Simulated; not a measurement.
# Formation energy and levels of the substitutional impurity Au_Al in AlN (P6_3mc)

Aim: at which Fermi levels does Au_Al in AlN (P6_3mc) change its charge? The model is a cell of 72 host atoms with 1 Al taken out and 1 Au put in.

Calculated with an electronic-structure code; place-levels on r2SCAN runs: charge-transition levels and formation energies with image-charge correction and potential alignment at the atomic sites; PAW set soft_1.

**1. The starting structure**

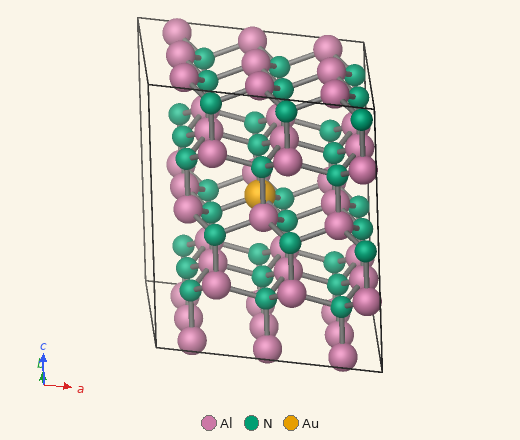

Start, viewed slightly off an axis; aluminium pink, nitrogen teal, gold orange. Some periodic images of atoms are drawn too.

The cell holds 72 atoms: 35 Al, 36 N and 1 Au. Its edges and angles: a = 9.320 Å, b = 9.320 Å, c = 9.956 Å, α = 90.0°, β = 90.0°, γ = 120.0°. It derives from AlN (space group P6_3mc). Nearest the centre at fractional (0.444, 0.556, 0.500): Au34 at 0.00 Å, N11 at 1.89 Å, N43 at 1.89 Å, N35 at 1.89 Å, N40 at 1.90 Å, Al9 at 3.07 Å, Al13 at 3.07 Å, Al41 at 3.07 Å.

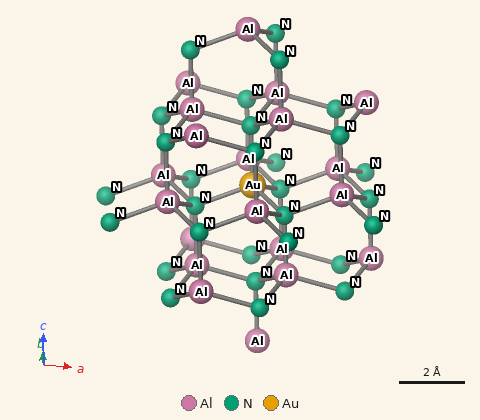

The atoms within 5 Å of the centre.

As a file:

```xyz
72
Lattice="9.3196 0.0000 0.0000 -4.6598 8.0710 0.0000 0.0000 0.0000 9.9565" Properties=species:S:1:pos:R:3 pbc="T T T"
Al    1.5533    0.8968    2.4852
Al    0.0000    1.7936    4.9743
N     1.5533    0.8968    4.3848
N     0.0000    1.7936    1.8957
Al    1.5533    0.8968    7.4634
Al    0.0000    1.7936    9.9525
N     1.5533    0.8968    9.3631
N     0.0000    1.7936    6.8739
Al    0.0000    3.5871    2.4852
Al   -1.5533    4.4839    4.9743
N     0.0000    3.5871    4.3848
N    -1.5533    4.4839    1.8957
Al    0.0000    3.5871    7.4634
Al   -1.5533    4.4839    9.9525
N     0.0000    3.5871    9.3631
N    -1.5533    4.4839    6.8739
Al   -1.5533    6.2774    2.4852
Al   -3.1065    7.1742    4.9743
N    -1.5533    6.2774    4.3848
N    -3.1065    7.1742    1.8957
Al   -1.5533    6.2774    7.4634
Al   -3.1065    7.1742    9.9525
N    -1.5533    6.2774    9.3631
N    -3.1065    7.1742    6.8739
Al    4.6598    0.8968    2.4852
Al    3.1065    1.7936    4.9743
N     4.6598    0.8968    4.3848
N     3.1065    1.7936    1.8957
Al    4.6598    0.8968    7.4634
Al    3.1065    1.7936    9.9525
N     4.6598    0.8968    9.3631
N     3.1065    1.7936    6.8739
Al    3.1065    3.5871    2.4852
Au    1.5533    4.4839    4.9743
N     3.1065    3.5871    4.3848
N     1.5533    4.4839    1.8957
Al    3.1065    3.5871    7.4634
Al    1.5533    4.4839    9.9525
N     3.1065    3.5871    9.3631
N     1.5533    4.4839    6.8739
Al    1.5533    6.2774    2.4852
Al    0.0000    7.1742    4.9743
N     1.5533    6.2774    4.3848
N     0.0000    7.1742    1.8957
Al    1.5533    6.2774    7.4634
Al    0.0000    7.1742    9.9525
N     1.5533    6.2774    9.3631
N     0.0000    7.1742    6.8739
Al    7.7663    0.8968    2.4852
Al    6.2130    1.7936    4.9743
N     7.7663    0.8968    4.3848
N     6.2130    1.7936    1.8957
Al    7.7663    0.8968    7.4634
Al    6.2130    1.7936    9.9525
N     7.7663    0.8968    9.3631
N     6.2130    1.7936    6.8739
Al    6.2130    3.5871    2.4852
Al    4.6598    4.4839    4.9743
N     6.2130    3.5871    4.3848
N     4.6598    4.4839    1.8957
Al    6.2130    3.5871    7.4634
Al    4.6598    4.4839    9.9525
N     6.2130    3.5871    9.3631
N     4.6598    4.4839    6.8739
Al    4.6598    6.2774    2.4852
Al    3.1065    7.1742    4.9743
N     4.6598    6.2774    4.3848
N     3.1065    7.1742    1.8957
Al    4.6598    6.2774    7.4634
Al    3.1065    7.1742    9.9525
N     4.6598    6.2774    9.3631
N     3.1065    7.1742    6.8739
```

Screening for the image-charge correction: ε∞ = (4.49, 4.49, 4.72), ε0 = (8.15, 8.15, 9.65), computed on the host (DFPT, PBEsol, on the r2SCAN cell), and a cell off the functional's own equilibrium shifts the ionic part.

The cell's shortest repeat is 9.3 Å.

**2. What was run first**

A transition level is the Fermi level at which two charge states cost the same, so each charge needs its own total energy, at its own relaxed structure.

Random displacements of about 0.05 Å break the site symmetry at the start, so that the relaxation can reach a distorted minimum if there is one. Forces are taken at one point at (¼, ¼, ¼). The cell holds 2 electrons more than the neutral one, with a uniform background that keeps it neutral on the whole.

The sampling was tested on the host first: at the k-points planned (1x1x1 shifted 0.25 0.25 0.25) its energy lies -0.014 eV an atom from the dense-mesh value, under the bound of 0.02 eV set for this test; that bounds the host's error, not the defect's.

One state's input; the others differ in charge, spin, start and seed, and in occupations where the table says so.

Input file qm2.relax/input.yaml:

```yaml
crystal:
  lattice:
    - [9.31956554, 9.0e-08, 0.0]
    - [-4.65978284, 8.07098046, 0.0]
    - [0.0, 0.0, 9.95647772]
  atoms:
    - { symbol: Al, position: [0.22222222, 0.11111111, 0.24960167] }
    - { symbol: Al, position: [0.11111111, 0.22222222, 0.49960167] }
    - { symbol: "N", position: [0.22222222, 0.11111111, 0.44039833] }
    - { symbol: "N", position: [0.11111111, 0.22222222, 0.19039833] }
    - { symbol: Al, position: [0.22222222, 0.11111111, 0.74960167] }
    - { symbol: Al, position: [0.11111111, 0.22222222, 0.99960167] }
    - { symbol: "N", position: [0.22222222, 0.11111111, 0.94039833] }
    - { symbol: "N", position: [0.11111111, 0.22222222, 0.69039833] }
    - { symbol: Al, position: [0.22222222, 0.44444444, 0.24960167] }
    - { symbol: Al, position: [0.11111111, 0.55555556, 0.49960167] }
    - { symbol: "N", position: [0.22222222, 0.44444444, 0.44039833] }
    - { symbol: "N", position: [0.11111111, 0.55555556, 0.19039833] }
    - { symbol: Al, position: [0.22222222, 0.44444444, 0.74960167] }
    - { symbol: Al, position: [0.11111111, 0.55555556, 0.99960167] }
    - { symbol: "N", position: [0.22222222, 0.44444444, 0.94039833] }
    - { symbol: "N", position: [0.11111111, 0.55555556, 0.69039833] }
    - { symbol: Al, position: [0.22222222, 0.77777778, 0.24960167] }
    - { symbol: Al, position: [0.11111111, 0.88888889, 0.49960167] }
    - { symbol: "N", position: [0.22222222, 0.77777778, 0.44039833] }
    - { symbol: "N", position: [0.11111111, 0.88888889, 0.19039833] }
    - { symbol: Al, position: [0.22222222, 0.77777778, 0.74960167] }
    - { symbol: Al, position: [0.11111111, 0.88888889, 0.99960167] }
    - { symbol: "N", position: [0.22222222, 0.77777778, 0.94039833] }
    - { symbol: "N", position: [0.11111111, 0.88888889, 0.69039833] }
    - { symbol: Al, position: [0.55555556, 0.11111111, 0.24960167] }
    - { symbol: Al, position: [0.44444444, 0.22222222, 0.49960167] }
    - { symbol: "N", position: [0.55555556, 0.11111111, 0.44039833] }
    - { symbol: "N", position: [0.44444444, 0.22222222, 0.19039833] }
    - { symbol: Al, position: [0.55555556, 0.11111111, 0.74960167] }
    - { symbol: Al, position: [0.44444444, 0.22222222, 0.99960167] }
    - { symbol: "N", position: [0.55555556, 0.11111111, 0.94039833] }
    - { symbol: "N", position: [0.44444444, 0.22222222, 0.69039833] }
    - { symbol: Al, position: [0.55555556, 0.44444444, 0.24960167] }
    - { symbol: Au, position: [0.44444444, 0.55555556, 0.49960167] }
    - { symbol: "N", position: [0.55555556, 0.44444444, 0.44039833] }
    - { symbol: "N", position: [0.44444444, 0.55555556, 0.19039833] }
    - { symbol: Al, position: [0.55555556, 0.44444444, 0.74960167] }
    - { symbol: Al, position: [0.44444444, 0.55555556, 0.99960167] }
    - { symbol: "N", position: [0.55555556, 0.44444444, 0.94039833] }
    - { symbol: "N", position: [0.44444444, 0.55555556, 0.69039833] }
    - { symbol: Al, position: [0.55555556, 0.77777778, 0.24960167] }
    - { symbol: Al, position: [0.44444444, 0.88888889, 0.49960167] }
    - { symbol: "N", position: [0.55555556, 0.77777778, 0.44039833] }
    - { symbol: "N", position: [0.44444444, 0.88888889, 0.19039833] }
    - { symbol: Al, position: [0.55555556, 0.77777778, 0.74960167] }
    - { symbol: Al, position: [0.44444444, 0.88888889, 0.99960167] }
    - { symbol: "N", position: [0.55555556, 0.77777778, 0.94039833] }
    - { symbol: "N", position: [0.44444444, 0.88888889, 0.69039833] }
    - { symbol: Al, position: [0.88888889, 0.11111111, 0.24960167] }
    - { symbol: Al, position: [0.77777778, 0.22222222, 0.49960167] }
    - { symbol: "N", position: [0.88888889, 0.11111111, 0.44039833] }
    - { symbol: "N", position: [0.77777778, 0.22222222, 0.19039833] }
    - { symbol: Al, position: [0.88888889, 0.11111111, 0.74960167] }
    - { symbol: Al, position: [0.77777778, 0.22222222, 0.99960167] }
    - { symbol: "N", position: [0.88888889, 0.11111111, 0.94039833] }
    - { symbol: "N", position: [0.77777778, 0.22222222, 0.69039833] }
    - { symbol: Al, position: [0.88888889, 0.44444444, 0.24960167] }
    - { symbol: Al, position: [0.77777778, 0.55555556, 0.49960167] }
    - { symbol: "N", position: [0.88888889, 0.44444444, 0.44039833] }
    - { symbol: "N", position: [0.77777778, 0.55555556, 0.19039833] }
    - { symbol: Al, position: [0.88888889, 0.44444444, 0.74960167] }
    - { symbol: Al, position: [0.77777778, 0.55555556, 0.99960167] }
    - { symbol: "N", position: [0.88888889, 0.44444444, 0.94039833] }
    - { symbol: "N", position: [0.77777778, 0.55555556, 0.69039833] }
    - { symbol: Al, position: [0.88888889, 0.77777778, 0.24960167] }
    - { symbol: Al, position: [0.77777778, 0.88888889, 0.49960167] }
    - { symbol: "N", position: [0.88888889, 0.77777778, 0.44039833] }
    - { symbol: "N", position: [0.77777778, 0.88888889, 0.19039833] }
    - { symbol: Al, position: [0.88888889, 0.77777778, 0.74960167] }
    - { symbol: Al, position: [0.77777778, 0.88888889, 0.99960167] }
    - { symbol: "N", position: [0.88888889, 0.77777778, 0.94039833] }
    - { symbol: "N", position: [0.77777778, 0.88888889, 0.69039833] }
  host:
    repeats: [3, 3, 2]
    atoms:
      - { symbol: Al, position: [0.66666667, 0.33333333, 0.49920333] }
      - { symbol: Al, position: [0.33333333, 0.66666667, 0.99920333] }
      - { symbol: "N", position: [0.66666667, 0.33333333, 0.88079667] }
      - { symbol: "N", position: [0.33333333, 0.66666667, 0.38079667] }
total_charge: -2
basis:
  ecutwfc: 500
  xc_grid: 2
hamiltonian:
  xc: r2scan
  pseudopotentials: { kind: paw, paw: { folder: soft_1 } }
kpoints:
  mp_grid: { grid: [1, 1, 1], shift: [0.25, 0.25, 0.25] }
scf:
  occupations: { method: fixed }
  max_iter: 60
output:
  forces: true
  charged_corrections:
    epsilon: [4.49, 4.49, 4.72]
    static_epsilon: [8.15, 8.15, 9.65]
    defect_position: [0.444444, 0.555556, 0.499602]
relax:
  f_tol: 0.02
  max_steps: 80
  random_displacement: { amplitude: 0.05, seed: 356 }
checkpoint:
  write: "../qm2.relax.run"
  compress: false
  write_wavefunctions: true
  write_every: 100000
```

Started as:

```console
$ dft run input.yaml --threads 4 --pin off --max-ram 15073MiB --backend cpu --events-out ev --progress --plain --runs-dir out
```

The relaxed structure is kept and the sampling changed to a 2×2×2 shifted mesh.

The run of this state that the levels use, under r2SCAN:

Input file qm2.point/input.yaml:

```yaml
crystal:
  checkpoint: "../qm2.relax.run"
  host: checkpoint
total_charge: -2
basis:
  ecutwfc: 500
  xc_grid: 2
hamiltonian:
  xc: r2scan
  pseudopotentials: { kind: paw, paw: { folder: soft_1 } }
kpoints:
  mp_grid: { grid: [2, 2, 2], shift: [0.5, 0.5, 0.5] }
scf:
  occupations: { method: fermi_dirac, width: 0.01 }
  max_iter: 60
output:
  forces: true
  eigenvalues: true
  charged_corrections:
    epsilon: [4.49, 4.49, 4.72]
    static_epsilon: [8.15, 8.15, 9.65]
    defect_position: [0.444444, 0.555556, 0.499602]
  eigenstates: { localisation: true }
  populations: true
checkpoint:
  read: "../qm2.relax.run"
  write: "../qm2.point.run"
  compress: false
  write_wavefunctions: false
  write_every: 100000
```

Relaxations under r2SCAN at one point at (¼, ¼, ¼); times on 4 threads of Arm Neoverse V2, shared host:

| charge | moment (μB) | occupations | outcome | steps | largest displacement against the far atoms (Å) | time |
| --- | --- | --- | --- | --- | --- | --- |
| −2 | 0 | fixed | converged | 8 | 0.51 | 92 s |
| −1 | 1 | fixed | converged | 13 | 0.31 | 5.5 min |
| 0 | 0 | fixed | converged | 11 | 0.31 | 2.5 min |
| 0 | 2 | fixed | converged | 6 | 0.30 | 3 min |
| +1 | 1 | fixed | converged | 14 | 0.30 | 5.7 min |
| +1 | 3 | fixed | converged | 5 | 0.23 | 2.4 min |

Single points under r2SCAN at a 2×2×2 shifted mesh; times on 4 threads of Arm Neoverse V2, shared host:

```
charge  moment (μB)  occupations    outcome     time
    −2            0  fermi-dirac  converged     69 s
    −1            1  fermi-dirac  converged  2.8 min
     0            0  fermi-dirac  converged     81 s
     0            2  fermi-dirac  converged  3.4 min
    +1            1  fermi-dirac  converged  4.5 min
    +1            3  fermi-dirac  converged  2.8 min
```

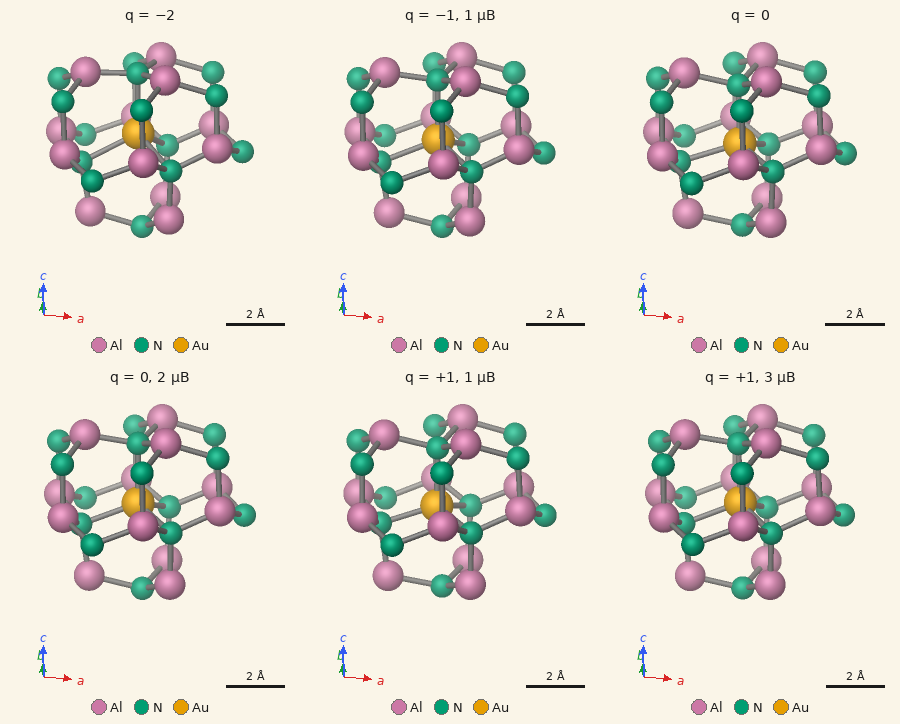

The structures near the centre after relaxation with r2SCAN, by charge.

Distances (Å) from Au34 to the nearest atoms after relaxation with r2SCAN:

| charge | moment (μB) | 1. | 2. | 3. | 4. | 5. | 6. |
| --- | --- | --- | --- | --- | --- | --- | --- |
| −2 | 0 | N 2.20 | N 2.23 | N 2.24 | N 2.30 | Al 2.90 | Al 2.92 |
| −1 | 1 | N 2.16 | N 2.16 | N 2.16 | N 2.24 | Al 3.04 | Al 3.04 |
| 0 | 0 | N 2.07 | N 2.15 | N 2.17 | N 2.17 | N 2.89 | Al 3.03 |
| 0 | 2 | N 2.12 | N 2.12 | N 2.17 | N 2.18 | Al 3.03 | N 3.03 |
| +1 | 1 | N 2.05 | N 2.05 | N 2.10 | N 2.24 | N 2.84 | Al 2.96 |
| +1 | 3 | N 2.10 | N 2.11 | N 2.11 | N 2.12 | N 3.09 | Al 3.12 |

[end of part 1 of 2]

[Logs are printed without paths, hosts, clocks, repeated set-up lines and the standing remarks that a program may print on its own settings, such as how far it seeks lower states.]

[Hosts, paths, dates, database ids (printed as entryN), source tags and the programs' standing remarks are cut or masked in the printed files.]

[Where a table of states has a column of steps, it counts the stored structures, which are thinned; the runs took as many ionic steps or more.]

[A defect's name tells the site on which it was built; relaxed atoms can leave that site.]

[For some hosts the program warned that the k-mesh of the response run may be too coarse for force constants and the static dielectric constant; such warnings are not shown here.]
